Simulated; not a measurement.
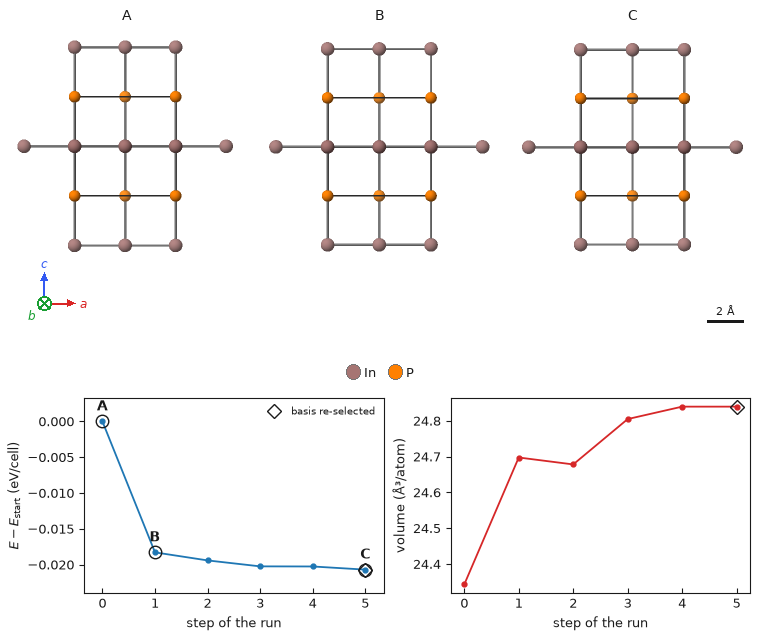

Frames of a relaxation of solid InP (a generated structure, set up in Cmmm), marked on the history of the run. A ball-and-stick model of the conventional cell (2 times the calculation's cell), seen along the b axis. Lengths and directions refer to the drawn axes.

Method: DFT PBE, scalar-relativistic, plane waves, PAW. Settings: plane-wave cutoff 420 eV; k-point mesh 12 × 12 × 8; occupations gaussian; smearing width 0.1 eV; no spin polarisation; cell and atoms relaxed; force threshold 0.01 eV/Å; at most 80 steps.

Q: Describe the path.

A: The largest moves relative to the cell, 0.019 Å, are those of In and P atoms. By element the largest moves are P 0.019 Å, In 0.019 Å. The drawn cell changes as follows: a 5.740 → 5.894 Å (+2.7 %), b 6.025 → 6.093 Å (+1.1 %), c 5.631 → 5.533 Å (−1.7 %); the volume changes by +2.0 %. Among the contacts that change: In–In 2.870 → 2.948 Å, In–In 3.045 → 3.117 Å, In–P 2.855 → 2.815 Å, P–P 2.093 → 2.079 Å. Among the angles between lasting bonds that change: P–In–P 160.8° → 158.7°, In–P–In 160.8° → 158.7°. The space group stays Cmmm (No. 65). After 4 accepted moves (5 points after the start) the energy has fallen by 20.7 meV per cell of the calculation. The largest force component goes from 0.069 to 0.0032 eV/Å. The pressure goes from 0.36 to 0.00 GPa. The SCF was repeated once at an unchanged geometry on a basis and grid sized afresh for the cell, which shifted the energy by 0.4 meV per cell of the calculation at most. Energy changes below include the shifts from bases selected anew. From step 0 to 1: volume +1.5 %, energy −18.3 meV per cell of the calculation. From step 1 to 5: P atoms move most (0.02 Å), volume +0.6 %, energy −2.4 meV per cell of the calculation.

| step | E − E(0), meV/atom | largest force component, eV/Å | pressure, GPa | volume, Å³/atom | note |
| --- | --- | --- | --- | --- | --- |
| 0 | 0.00 | 0.0687 | 0.36 | 24.343 |  |
| 1 | -4.57 | 0.1400 | -0.20 | 24.698 |  |
| 2 | -4.85 | 0.1018 | -0.04 | 24.678 |  |
| 3 | -5.06 | 0.0107 | 0.05 | 24.805 |  |
| 4 | -5.06 | 0.0032 | 0.00 | 24.840 |  |
| 5 | -5.17 | 0.0032 | 0.00 | 24.840 | same geometry, new basis |

Timing: the PBE cell relaxation behind this (4 atoms in its input) needed 2.6 min of wall time on one thread of AMD EPYC 7R43 (Zen 3), with a peak memory of 0.71 GiB. Command: `dft run input.yaml --threads 1 --pin off --max-ram 2560MiB --backend cpu --events-out ev --progress --plain --runs-dir out`. The host was shared, so the time is rough. The program was a development build.
